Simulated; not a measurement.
# Run report: BN, band-structure calculation

- system: BN (P6₃/mmc, 4 atoms in the cell)
- method: DFT, r2SCAN, plane waves, PAW, no spin polarisation

The structure was built on a prototype by a generator. The geometry comes from this level: r2SCAN (a point of a series of strains). It belongs to a series of runs on one base structure; here: hydrostatic strain +4.0%. Figures and captions count atoms from 1; the log counts them from 0 in places.

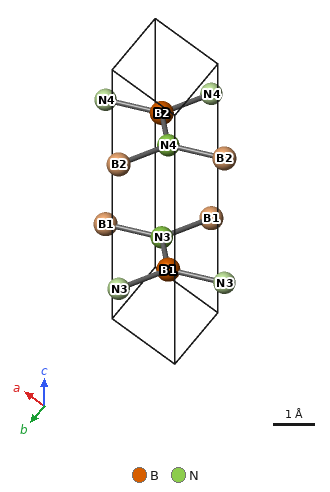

The structure as given in the input (ball-and-stick view of the cell of the calculation, seen at an oblique angle; neighbours outside the cell are drawn fainter; atoms are numbered from 1 in the order of the input).

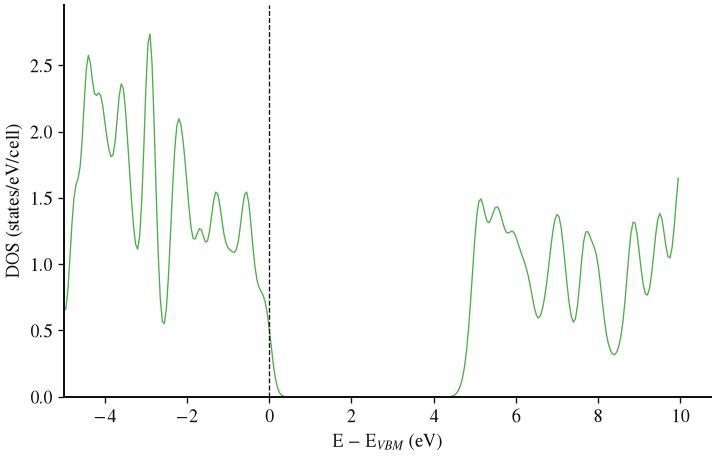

Density of states (the curve is built from the levels of the k mesh with Gaussians 0.3 eV wide, which also blur the band edges), with energies from the valence-band top. There is a gap of 4.73 eV on the k-point mesh. Small ripples come from the finite k-point mesh.

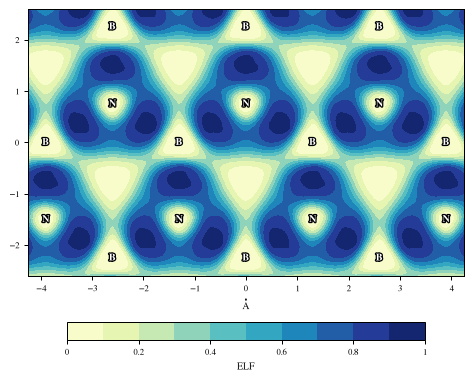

Electron localisation function on the (001) plane of the conventional cell. The plane passes through B and N nuclei. B–N (1.50 Å): the ELF peaks at about 0.95 between the atoms (a polar covalent bond). In a PAW calculation such maps are meaningful between the atoms, not at the nuclei.

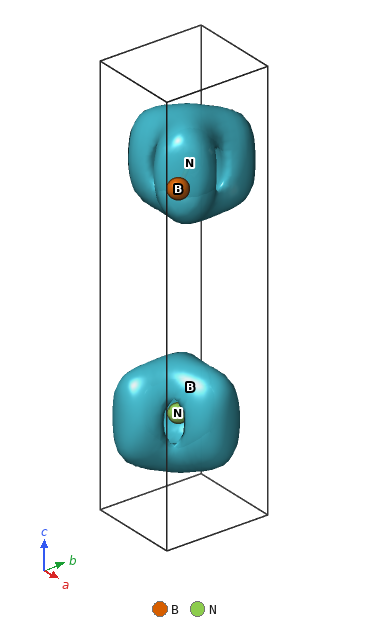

Isosurface of the electron localisation function at 0.75 (cyan), seen slightly off an axis. Core shells and regions of very low density are left out. Sticks mark near contacts. The outline is the cell set on symmetry axes.

The input that produced these results follows, with the program's output.

## Input file
```yaml
crystal:
  lattice:
    - [2.6011217309, 0.0, 0.0]
    - [-1.3005608654, 2.2526374973, 0.0]
    - [0.0, 0.0, 7.1695546777]
  atoms:
    - { symbol: B, position: [0.3333333333, 0.6666666667, 0.25] }
    - { symbol: B, position: [0.6666666667, 0.3333333333, 0.75] }
    - { symbol: "N", position: [0.6666666667, 0.3333333333, 0.25] }
    - { symbol: "N", position: [0.3333333333, 0.6666666667, 0.75] }
kpoints:
  mp_grid: { grid: [12, 12, 4] }
  band_path:
    path:
      - [0.0, 0.0, 0.0]
      - [0.5, 0.0, 0.0]
      - [0.3333333333, 0.3333333333, 0.0]
      - [0.0, 0.0, 0.5]
      - [0.5, 0.0, 0.5]
      - [0.3333333333, 0.3333333333, 0.5]
      - [0.0, 0.5, 0.0]
    npoints: 1
hamiltonian:
  xc: r2scan
scf:
  occupations: { method: fixed }
  n_extra_bands: 5
output:
  forces: true
  stress: true
  eigenvalues: true
  write_density: true
  write_potential: true
  elf: true
  volumetric_format: npy
```

Command:
```bash
dft run input.yaml --threads 4 --pin off --max-ram 3686MiB --backend cpu --events-out ev --progress --plain --runs-dir out
```

## Output
```
scf.n_extra_bands = 5 over 8 filled bands (N_el = 16.0): the run solves 13 bands
Engine: dft, x86_64-unknown-linux-gnu
Pseudopotentials: kind: paw
Pseudopotential: B, paw, valence charge 3, recommended cutoff 500 eV (meta_gga), B.paw
Pseudopotential: N, paw, valence charge 5, recommended cutoff 500 eV (meta_gga), N.paw
Functional definition: r2SCAN
  parameter k0 = 0.174
  parameter k1 = 0.065
  parameter a1 = 4.9479
  exchange = r2scan_x(k0 = k0, k1 = k1, a1 = a1)
  correlation = r2scan_c
Crystal: 4 atoms, lattice volume = 42.009 Å³
Basis set: ecut = 500 eV, 1059 PW (Γ), exchange–correlation on 80×80×216 points (64 copies of the dense FFT grid, shifted against one another)
Bands: 13, of which v1, the nominal top of the filled ones, is band 8 counted from 1 (7 counted from 0)
Symmetry: 24 space group operations
Space group: P63/mmc (ITA 194), of the structure as read, at distance tolerance 3.5e-5 Å
k-points: 57 of 576
Non-local potential: B, projectors of the file, l = 0: 2, l = 1: 2, l = 2: 1
Non-local potential: N, projectors of the file, l = 0: 2, l = 1: 2, l = 2: 1
PAW form: soft (Blöchl's): semilocal exchange-correlation on the pseudo side does not see the compensation charge
PAW frozen core: B, regenerated for the run's functional (the file was generated under x = pbe(κ = 0.804, μ = 0.2195149727645171), c = pbe(β = 0.06672455060314922))
PAW frozen core: N, regenerated for the run's functional (the file was generated under x = pbe(κ = 0.804, μ = 0.2195149727645171), c = pbe(β = 0.06672455060314922))
PAW one-centre angular grid: B, 302 points (default); XC on 160 Gauss nodes
PAW one-centre angular grid: N, 302 points (default); XC on 160 Gauss nodes
Initial density: superposition of atomic densities (neutral atoms: chi_scale 0, normalization atom), corrected by the library's trained network
Initial wavefunctions: pseudopotential atomic-orbital guess
Functional: x = r2scan, c = r2scan; τ floored in thin density (d = 2e-4 eV/Å³)
SCF iter   1: F=—  HF=-1087.768719 eV  |F-HF|=—  |Δ(HF+E_count)|=         —  Δρ=8.11e-3  dr2=1.93e-2  dr2_τ=5.12e-1  ethr=1.77e-3  ⟨swp⟩=5.1  Hψ=3830  notcnv=0  defer=158
preconditioner: auto → none  [insulator: Δε(μ)=4.762 eV  Ē_g=16.492 eV  n_scr=4 (ndim 8)  ℏωp=22.9 eV  f_vac=0.057  ε∞_Penn≈2.9]
SCF iter   2: F=—  HF=-1087.883305 eV  |F-HF|=—  |Δ(HF+E_count)|=   1.15e-1  Δρ=4.92e-3  dr2=4.28e-3  dr2_τ=3.03e-4  ethr=1.21e-4  ⟨swp⟩=2.0  Hψ=1768  notcnv=0  defer=171
SCF iter   3: F=—  HF=-1087.883119 eV  |F-HF|=—  |Δ(HF+E_count)|=   1.86e-4  Δρ=1.09e-3  dr2=4.43e-4  dr2_τ=1.48e-4  ethr=2.67e-5  ⟨swp⟩=2.9  Hψ=1246  notcnv=0  defer=171
SCF iter   4: F=—  HF=-1087.883043 eV  |F-HF|=—  |Δ(HF+E_count)|=   7.61e-5  Δρ=3.30e-4  dr2=3.76e-5  dr2_τ=2.57e-6  ethr=2.77e-6  ⟨swp⟩=2.1  Hψ=1202  notcnv=0  defer=170
SCF iter   5: F=—  HF=-1087.883033 eV  |F-HF|=—  |Δ(HF+E_count)|=   1.08e-5  Δρ=1.34e-4  dr2=5.10e-6  dr2_τ=3.72e-7  ethr=2.35e-7  ⟨swp⟩=2.0  Hψ=1072  notcnv=0  defer=70
SCF iter   6: F=—  HF=-1087.883034 eV  |F-HF|=—  |Δ(HF+E_count)|=   9.21e-7  Δρ=5.39e-5  dr2=9.02e-7  dr2_τ=1.43e-8  ethr=3.19e-8  ⟨swp⟩=2.0  Hψ=933  notcnv=0  defer=70
SCF iter   7: F=-1087.883034 eV  HF=-1087.883034 eV  |F-HF|=1.10e-9  |Δ(HF+E_count)|=   1.80e-8  Δρ=9.61e-6  dr2=2.26e-8  dr2_τ=4.91e-10  ethr=6.25e-10  ⟨swp⟩=12.4  Hψ=5852  notcnv=0
SCF 1 converged in 7 iterations: F = -1087.883034 eV  dr2 = 2.26e-8
  greatest PAW one-centre occupation: 0.793 electrons in one spin orbital (limit 2), on the N atom at site 3 (counted from 0), in its partial waves of l = 0
NSCF: frozen V_eff on 7 k-points
SCF converged after 7 iterations
Free energy (F): -1087.883034 eV
Harris-Foulkes:  -1087.883034 eV  (|F-HF|=1.10e-9)
Internal energy: -1087.883034 eV  (E = F + TS)
E sigma→0 (E₀):  -1087.883034 eV
Fermi energy:    3.088168 eV
--- Per-component energies (eV) ---
  E_band       = -65.488307
  E_kinetic    = 355.474304
  E_local      = -744.705985  (includes V_loc(G=0)·N_el)
  E_nonlocal   = 111.763028
  E_hartree    = 245.647788
  E_xc         = -178.982138
  E_vxc        = -248.213669  (∫ρ·V_xc dr)
  E_paw        = -418.269205  (= ΣΔE_a)
  E_vpaw       = -45.448406  (= ΣTr[D̂ρ^β])
  E_aug_tail   = 0.000035  (compensation charges beyond the density's cutoff)
  E_vtau       = 14.347921  (kinetic-family band-sum trace: ∫τ·v_τ [+ j·A + Jᵃ·Aᵃ] dr)
  E_ewald      = -458.714847
  E_core_change = -0.096013  (= ΣΔE_core)
  E_smearing   = -0.000000  (= −TS)
  E_closure    = -0.000000  (closes the sum)
  Σ components = -1087.883034   (vs F -1087.883034, Δ=0.00e0)
--- Forces (eV/Å), atoms counted from 1 ---
  atom   1  B      0.00000000    -0.00000000     0.00000000
  atom   2  B     -0.00000000     0.00000000     0.00000000
  atom   3  N     -0.00000000     0.00000000     0.00000000
  atom   4  N      0.00000000    -0.00000000     0.00000000
  max |Σ_I F_I| component: 1.85e-16 eV/Å
--- Stress (GPa, compression-positive) ---
      -34.112500       0.000000       0.000000
        0.000000     -34.112500       0.000000
        0.000000       0.000000      -0.631893
  P = ⅓ Tr σ = -22.9523 GPa (-229.523 kbar)
--- Band table (eV; the first three rows and the last of 57) ---
  k-point 0: bands = ["-14.9653", "-14.8007", "-2.4508", "-0.8997", "1.6284", "1.6284", "1.6503", "1.6503", "8.2260", "12.8596", "13.7848", "14.5314", "14.5314"]
  k-point 1: bands = ["-14.9419", "-14.8256", "-2.2582", "-1.1724", "1.6316", "1.6316", "1.6471", "1.6471", "8.7882", "11.8070", "14.3982", "14.5429", "14.5429"]
  k-point 2: bands = ["-14.8845", "-14.8845", "-1.7536", "-1.7536", "1.6393", "1.6393", "1.6393", "1.6393", "10.1787", "10.1787", "14.5709", "14.5709", "14.5709"]
  k-point 56: bands = ["-11.5502", "-11.5502", "-4.4033", "-4.4033", "-4.2344", "-4.2344", "3.0882", "3.0882", "8.0901", "8.0901", "15.2375", "15.2375", "16.5284"]
```

## File rho_z.tsv
```
# z_ang	rho[e/angstrom^3]
# format = dft-planar-average/11
# lattice	2.601121731	-0.000000000	0.000000000
# lattice	-1.300560865	2.252637497	0.000000000
# lattice	0.000000000	0.000000000	7.169554678
# sites	4
# site	5	0.000000000	1.501758332	1.792388669
# site	5	1.300560865	0.750879166	5.377166008
# site	7	1.300560865	0.750879166	1.792388669
# site	7	0.000000000	1.501758332	5.377166008
0.000000	1.947772e-2
0.132770	2.135122e-2
0.265539	2.739261e-2
0.398309	3.887479e-2
0.531078	5.820186e-2
0.663848	8.907587e-2
0.796617	1.369546e-1
0.929387	2.097198e-1
1.062156	3.176745e-1
1.194926	4.706981e-1
1.327695	6.695200e-1
1.460465	8.843634e-1
1.593234	1.058290e0
1.726004	1.149878e0
1.858773	1.149878e0
1.991543	1.058290e0
2.124312	8.843634e-1
2.257082	6.695200e-1
2.389852	4.706981e-1
2.522621	3.176745e-1
2.655391	2.097198e-1
2.788160	1.369546e-1
2.920930	8.907587e-2
3.053699	5.820186e-2
3.186469	3.887479e-2
3.319238	2.739261e-2
3.452008	2.135122e-2
3.584777	1.947772e-2
3.717547	2.135122e-2
3.850316	2.739261e-2
3.983086	3.887479e-2
4.115855	5.820186e-2
4.248625	8.907587e-2
4.381395	1.369546e-1
4.514164	2.097198e-1
4.646934	3.176745e-1
4.779703	4.706981e-1
4.912473	6.695200e-1
5.045242	8.843634e-1
5.178012	1.058290e0
5.310781	1.149878e0
5.443551	1.149878e0
5.576320	1.058290e0
5.709090	8.843634e-1
5.841859	6.695200e-1
5.974629	4.706981e-1
6.107398	3.176745e-1
6.240168	2.097198e-1
6.372937	1.369546e-1
6.505707	8.907587e-2
6.638477	5.820186e-2
6.771246	3.887479e-2
6.904016	2.739261e-2
7.036785	2.135122e-2
```

## File v_z.tsv
```
# z_ang	v_es[eV]	v_tot[eV]
# format = dft-planar-average/11
# xc	r2scan
# density_cutoff_ev	2000
# datasets	B=:simpson_from_first_knot:soft:shift=0	N=:simpson_from_first_knot:soft:shift=0
# lattice	2.601121731	-0.000000000	0.000000000
# lattice	-1.300560865	2.252637497	0.000000000
# lattice	0.000000000	0.000000000	7.169554678
# sites	4
# site	5	0.000000000	1.501758332	1.792388669
# site	5	1.300560865	0.750879166	5.377166008
# site	7	1.300560865	0.750879166	1.792388669
# site	7	0.000000000	1.501758332	5.377166008
0.000000	9.068799e0	3.910968e0
0.132770	9.038283e0	4.115132e0
0.265539	8.936372e0	4.460706e0
0.398309	8.748224e0	4.188734e0
0.531078	8.430619e0	2.940669e0
0.663848	7.929364e0	1.054732e0
0.796617	7.125559e0	-1.208523e0
0.929387	5.938975e0	-3.871095e0
1.062156	4.022122e0	-7.353680e0
1.194926	4.162991e-1	-1.245417e1
1.327695	-4.865498e0	-1.913151e1
1.460465	-1.062822e1	-2.601204e1
1.593234	-1.540878e1	-3.152570e1
1.726004	-1.807043e1	-3.449581e1
1.858773	-1.807043e1	-3.449581e1
1.991543	-1.540878e1	-3.152570e1
2.124312	-1.062822e1	-2.601204e1
2.257082	-4.865498e0	-1.913151e1
2.389852	4.162991e-1	-1.245417e1
2.522621	4.022122e0	-7.353680e0
2.655391	5.938975e0	-3.871095e0
2.788160	7.125559e0	-1.208523e0
2.920930	7.929364e0	1.054732e0
3.053699	8.430619e0	2.940669e0
3.186469	8.748224e0	4.188734e0
3.319238	8.936372e0	4.460706e0
3.452008	9.038283e0	4.115132e0
3.584777	9.068799e0	3.910968e0
3.717547	9.038283e0	4.115132e0
3.850316	8.936372e0	4.460706e0
3.983086	8.748224e0	4.188734e0
4.115855	8.430619e0	2.940669e0
4.248625	7.929364e0	1.054732e0
4.381395	7.125559e0	-1.208523e0
4.514164	5.938975e0	-3.871095e0
4.646934	4.022122e0	-7.353680e0
4.779703	4.162991e-1	-1.245417e1
4.912473	-4.865498e0	-1.913151e1
5.045242	-1.062822e1	-2.601204e1
5.178012	-1.540878e1	-3.152570e1
5.310781	-1.807043e1	-3.449581e1
5.443551	-1.807043e1	-3.449581e1
5.576320	-1.540878e1	-3.152570e1
5.709090	-1.062822e1	-2.601204e1
5.841859	-4.865498e0	-1.913151e1
5.974629	4.162991e-1	-1.245417e1
6.107398	4.022122e0	-7.353680e0
6.240168	5.938975e0	-3.871095e0
6.372937	7.125559e0	-1.208523e0
6.505707	7.929364e0	1.054732e0
6.638477	8.430619e0	2.940669e0
6.771246	8.748224e0	4.188734e0
6.904016	8.936372e0	4.460706e0
7.036785	9.038283e0	4.115132e0
```

## Results in brief

- outcome: converged
- space group (tolerance 0.01 Å): P6₃/mmc (194)
- electrons treated: 16
- free energy: −1087.8830 eV
- Fermi energy: 3.088 eV
- gap on the k-point mesh: 4.73 eV
- pressure: −22.95 GPa
- largest force (length of the vector): under 0.001 eV/Å
- hardware: 4 threads of an x86-64 CPU, shared host
- wall time: 4.2 s (CPU time 11 s)
- peak memory: 0.46 GiB
